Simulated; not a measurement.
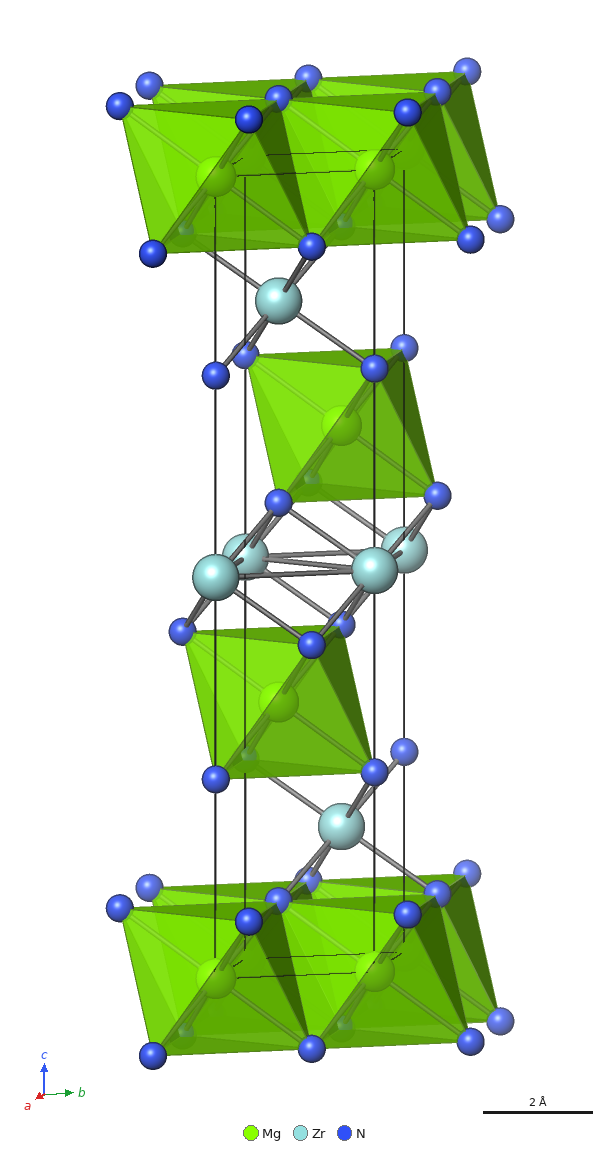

Crystal structure, polyhedral style, seen slightly off an axis. The lines enclose the conventional unit cell; boundary atoms appear with their images. A few atoms beyond the faces are included.

MgZrN₂, space group R-3m (No. 166), a = 3.117 Å, b = 3.117 Å, c = 14.922 Å, α = 90.00°, β = 90.00°, γ = 120.00°. Its origin is a structure type filled with these elements by a generator (whether the compound takes this form wasn't checked). The cell was then strained or its atoms displaced on purpose. The program was used for an electronic-structure calculation on it.

This one geometry was computed with an electronic-structure code (DFT, plane waves, PAW) at three levels of theory: PBE, HSE06 and r2SCAN. It was relaxed with r2SCAN and then strained.

Which level gives the highest pressure at this volume, and what does that say about its equilibrium volume?

Answer. Highest: PBE (23.1 GPa), which points to the largest equilibrium volume. Lowest, with the smallest volume: HSE06 (18.5 GPa). Levels within 0.5 GPa of each other can't be told apart.

How does the band gap change with the level of theory?

Answer. PBE: a gap of 0.87 eV, indirect; r2SCAN: a gap of 1.26 eV, indirect; HSE06: a gap of 1.84 eV, indirect.

Collect the results in a table.

Answer.
| level | cutoff (eV) | k-mesh of the run's cell | gap (eV) | pressure (GPa) |
| --- | --- | --- | --- | --- |
| PBE | 420 | 10×10×10 | 0.87 | 23.1 |
| HSE06 | 420 | 6×6×6 | 1.84 | 18.5 |
| r2SCAN | 500 | 10×10×10 | 1.26 | 21.1 |

Gaps are taken on the k-mesh, the band path or extra points of each run.

Wall time of the runs with 4 atoms in the input: PBE single point, 5.8 s; r2SCAN single point, 14 s; HSE06 single point, 3 min. They ran on 2 threads (processor not recorded). Each time covers all that its run computed. The program was a development build.
